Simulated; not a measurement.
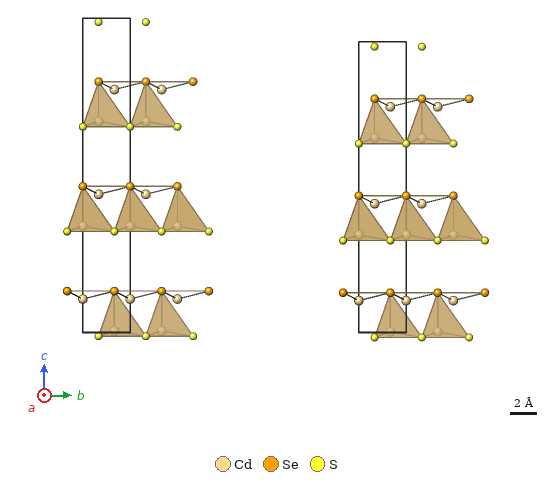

Two geometries of crystalline Cd2SeS (a generated structure, set up in R3m), drawn at one scale. One is the start of a relaxation, the other its converged end. A polyhedral model of the conventional cell (3 times the calculation's cell), repeated 1 × 2 × 1 with one cell outlined, seen along the a axis. Lengths and directions refer to the drawn axes.

Computed with DFT PBE, scalar-relativistic, plane waves, PAW. Set-up: plane-wave cutoff 420 eV; k-point mesh 6 × 6 × 6; occupations gaussian; smearing width 0.02 eV; no spin polarisation; cell and atoms relaxed; force threshold 0.01 eV/Å; at most 80 steps.

Q: Which geometry has the lower energy?

A: The left one is the relaxed one. Over 5 accepted moves (6 points after the start) the energy falls by 2.1 meV per atom. The largest force component goes from 0.0067 to 0.0024 eV/Å. Pressure: 0.15 GPa at the start and 0.00 GPa at the end. At 1 point the geometry stayed and the basis and grid were re-selected for the new cell (energy shift of 0.4 meV per atom at most each time). The largest moves relative to the cell, 0.13 Å, are those of Se and S atoms. Largest moves by element: Se 0.13 Å, S 0.13 Å, Cd 0.08 Å. Cell: a = b 4.330 → 4.329 Å (0.0 %), c 23.059 → 24.918 Å (+8.1 %). Volume +8.0 %. Near-neighbour distances that change, for instance: Cd–Se 3.106 → 3.150 Å. The space group stays R3m (No. 160). Cost: 53 s on 1 thread of Intel(R) Xeon(R) 6975P-C (Granite Rapids), on a shared host, peak memory 0.51 GiB.

Limits of the set-up: layers or molecules are held without a dispersion correction, so any spacing between them is unreliable.
